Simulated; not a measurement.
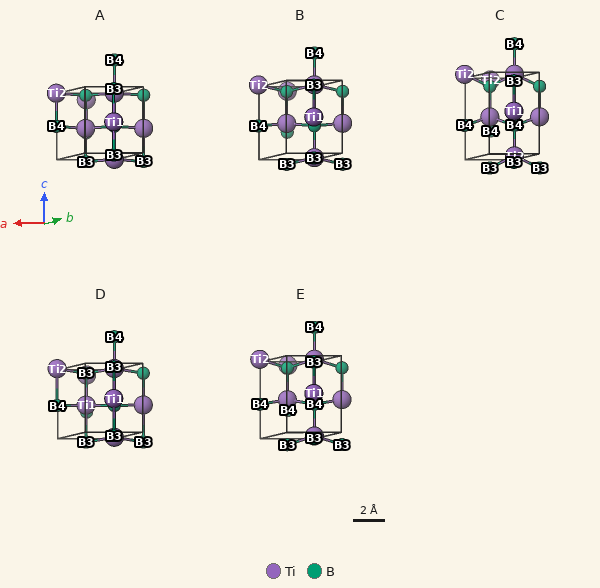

5 geometries from one relaxation of crystalline TiB (a generated structure, set up in P6_3mc) (coarse preliminary run), in shuffled order. The picture is a ball-and-stick view of the cell of the calculation, seen from a free direction.

Level of theory: DFT PBE, scalar-relativistic, plane waves, PAW. Settings: plane-wave cutoff 420 eV; k-point mesh 6 × 6 × 4; occupations gaussian; smearing width 0.1 eV; no spin polarisation; cell and atoms relaxed; force threshold 0.04 eV/Å; at most 70 steps.

### Put them in the order of the run, from the start to the converged end.

C, E, B, D, A. They are steps 0, 2, 3, 4, 11, at +517 meV per atom, +271 meV per atom, +177 meV per atom, +72.0 meV per atom relative to the last. Over 8 accepted moves (11 points after the start) the energy falls by 517 meV per atom. The largest force component goes from 0.39 to 0.0002 eV/Å. The pressure goes from 19.94 to 0.23 GPa. The line search rejected the trial step at point 7 of the run, counted from 0. The SCF was repeated twice at an unchanged geometry on a basis and grid sized afresh for the cell, which shifted the energy by 13.5 meV per atom at most. The largest moves relative to the cell, 0.28 Å, are those of Ti1, Ti2, B3 and B4. B3 goes along +c. Largest moves by element: B 0.28 Å, Ti 0.28 Å. Cell: a = b 3.316 → 3.862 Å (+16.5 %), c 5.474 → 4.448 Å (−18.7 %). Volume +10.2 %. Some distances before and after: Ti1–B3 3.429 → 2.224 Å, Ti1–B4 2.036 → 2.230 Å, Ti1–Ti2 3.340 → 3.149 Å, Ti1–B3 (another image) 2.045 → 2.224 Å. New near contacts form, among them: Ti1–B3 (3.43 → 2.22 Å), Ti2–B4 (3.43 → 2.22 Å). Bond angles that change, for instance: B3–Ti1–B4 109.9° → 90.0°, Ti1–B3–Ti2 109.9° → 90.0°, B4–Ti1–B4 109.1° → 120.0°. The space group (tolerance 0.01 Å) goes from P6_3mc (No. 186) to P6_3/mmc (No. 194). Cost: 65 s on 1 thread of Intel(R) Xeon(R) Processor @ 2.50GHz (Skylake/Cascade Lake), with other jobs on the host, peak memory 0.37 GiB.
